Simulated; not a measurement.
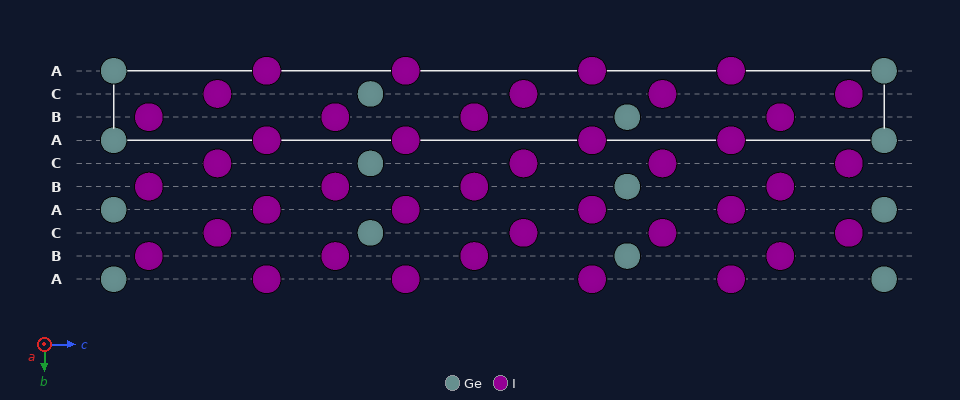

Projection along an edge of the hexagonal mesh, stacking direction c to the right. The dashed lines mark the three columns A (0, 0), B (1/3, 2/3) and C (2/3, 1/3). The sequence starts with the first layer at or above the cell's origin.

GeI4 (space group R-3m, No. 166): coordinates from a relaxation with DFT PBE, scalar-relativistic, plane waves, PAW; the starting structure was generated, so it need not be a known form of this composition.

Read off the stacking sequence over one period.

Answer. Ge(A) – I(B) – I(C) – I(A) – I(B) – Ge(C) – I(A) – I(B) – I(C) – I(A) – Ge(B) – I(C) – I(A) – I(B) – I(C) (15 layers in 39.77 Å).

How are the I layers alone stacked?

Answer. I layers alone: BCABABCACABC, a mixed type, (cchh) in Jagodzinski's notation.

Which positions between or in the I layers do the other atoms fill?

Answer. Ge: three octahedral sites (per hexagonal cell). Nine of the twelve gaps between I layers are empty.

Time and hardware: the PBE cell relaxation behind this (5 atoms in its input) took 4 min (wall time) on one thread of Arm Neoverse V2, with a peak memory of 1.3 GiB. The host was shared, and the program was a development build.
